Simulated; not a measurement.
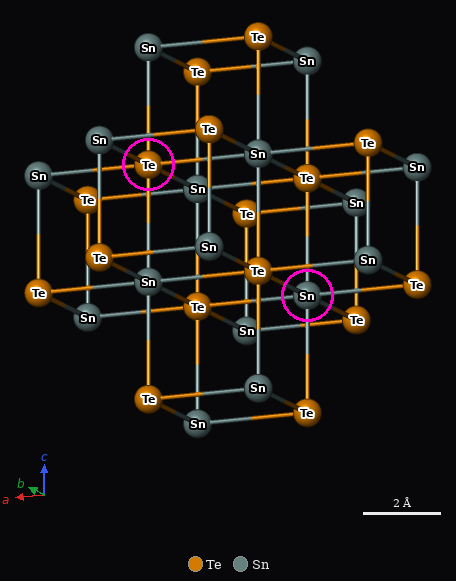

Perfect SnTe. A ball-and-stick model of the atoms within 6.5 Å of one point, seen from a free direction.

All numbers below come from DFT, PBEsol, PAW, plane waves. Set-up: plane-wave cutoff 420 eV; k-point mesh 1 × 1 × 1; mesh shifted by (0.25, 0.25, 0.25); no spin polarisation. Fermi-Dirac smearing of 0.01 eV. The axes drawn are those of the host's conventional cell.

A tellurium atom is replaced by tin and a tin atom is replaced by tellurium, the two sites 5.4 Å apart at the ringed places, in charge state 0. The supercell has 64 sites, and the atoms are relaxed at the host's cell.

Q: How do the neighbours respond?

A: In the host the Te atom has 6 Sn at 3.14 Å; the Sn atom ends with 6 Sn at 2.93 to 3.11 Å. In the host the Sn atom has 6 Te at 3.14 Å; the Te atom ends with 6 Te at 2.94 to 3.40 Å. Of the host's atoms, a tin atom moves furthest from its site, by 0.22 Å. The Te atom itself moves about 0.36 Å from where it was put, the exact value depending on how a shift of the host is counted.

The relaxed defect, seen from the same direction:

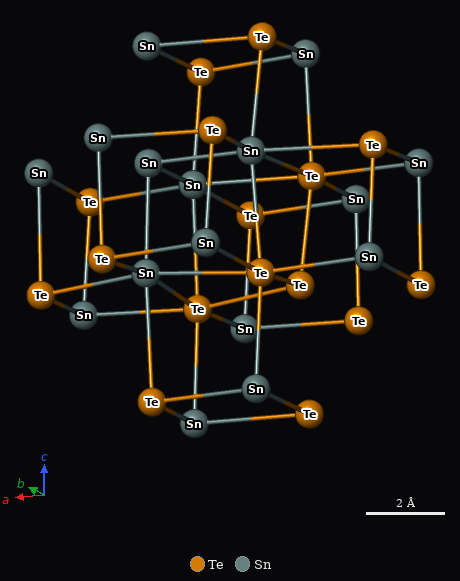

Cost: the PBEsol relaxation behind this (64 atoms in its input) took 9 s of wall time on one NVIDIA GB200 GPU, with 8 threads of Arm Neoverse V2. Command: `dft run in.yaml --threads 8 --pin off --max-ram 118750MiB --runs-dir r --events-out ev --progress --plain --backend cuda --devices 0, --max-vram 170GiB`. The machine was shared, and the program was a development build.
